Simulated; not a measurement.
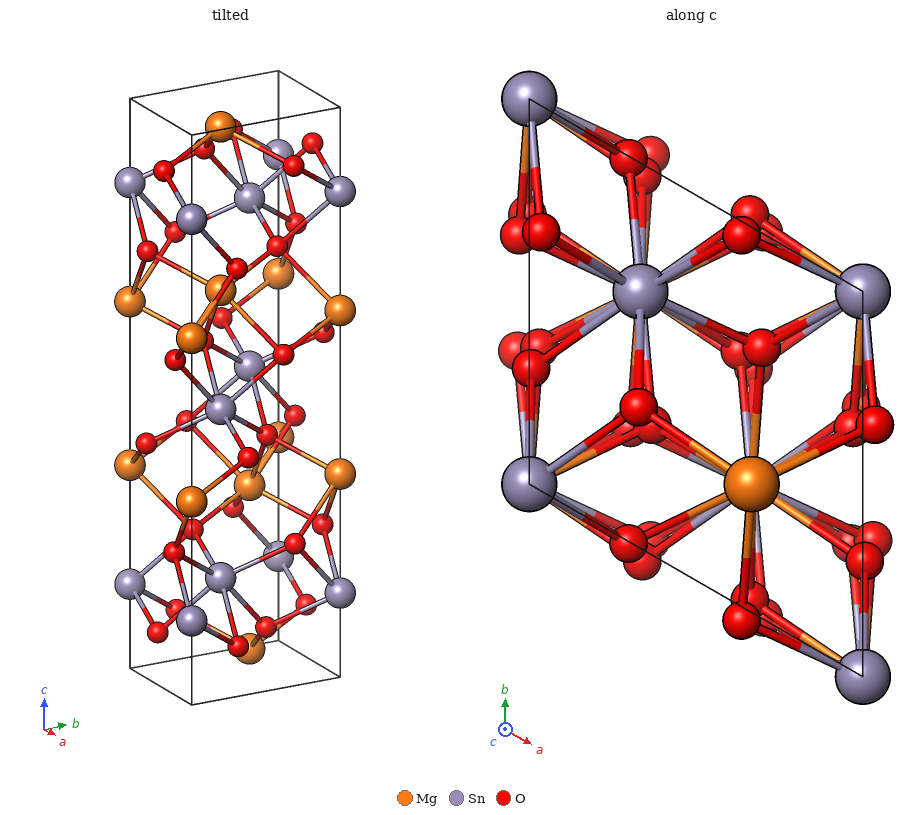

An orthographic ball-and-stick view of the structure, slightly off an axis and along the c axis. The lines enclose the conventional unit cell; boundary atoms appear with their images.

MgSnO3, space group R-3 (No. 148), a = 5.265 Å, b = 5.265 Å, c = 14.105 Å, α = 90.00°, β = 90.00°, γ = 120.00°. The structure was taken from a structure type filled with these elements by a generator (whether the compound takes this form wasn't checked). Earlier steps of the study may have refined or changed the cell and positions. It went into a calculation with the program.

This one geometry was computed with an electronic-structure code (DFT, plane waves, PAW) at five levels of theory: PBE0, PBE, PBE with spin-orbit coupling, r2SCAN and HSE06. It was relaxed beforehand with r2SCAN.

Which level gives the highest pressure at this volume, and what does that say about its equilibrium volume?

Highest: PBE (6.7 GPa) and PBE with spin-orbit coupling (6.6 GPa), which points to the largest equilibrium volume. Lowest, with the smallest volume: PBE0 (-1.2 GPa) and HSE06 (-1.2 GPa). Levels within 0.5 GPa of each other can't be told apart.

How does the band gap change with the level of theory?

PBE with spin-orbit coupling: a gap of 2.91 eV, indirect; PBE: a gap of 2.91 eV, indirect; r2SCAN: a gap of 3.53 eV, indirect; HSE06: a gap of 4.51 eV, indirect; PBE0: a gap of 5.23 eV, indirect.

Collect the results in a table.

| level | cutoff (eV) | k-mesh of the run's cell | gap (eV) | pressure (GPa) |
| --- | --- | --- | --- | --- |
| PBE0 | 420 | 4×4×4 | 5.23 | -1.2 |
| PBE | 420 | 6×6×6 | 2.91 | 6.7 |
| PBE with spin-orbit coupling | 420 | 6×6×6 | 2.91 | 6.6 |
| r2SCAN | 500 | 6×6×6 | 3.53 | 0.0 |
| HSE06 | 420 | 4×4×4 | 4.51 | -1.2 |

Gaps are taken on the k-mesh or band path of each run.

Time and hardware: 5 timed runs behind this (inputs of 10 atoms) took 8 to 83 s of wall time each (median 24 s), on 2 threads of AMD EPYC 7R13 (Zen 3), plus one NVIDIA H100 GPU for 3 of the runs. Of these: PBE band structure, 8 s on 2 threads; r2SCAN single point, 11 s on 2 threads; HSE06 single point, 74 s on one NVIDIA H100 GPU, with 2 threads; PBE0 single point, 83 s on one NVIDIA H100 GPU, with 2 threads. This isn't a like-for-like benchmark. The hosts were shared, and the program was a development build.
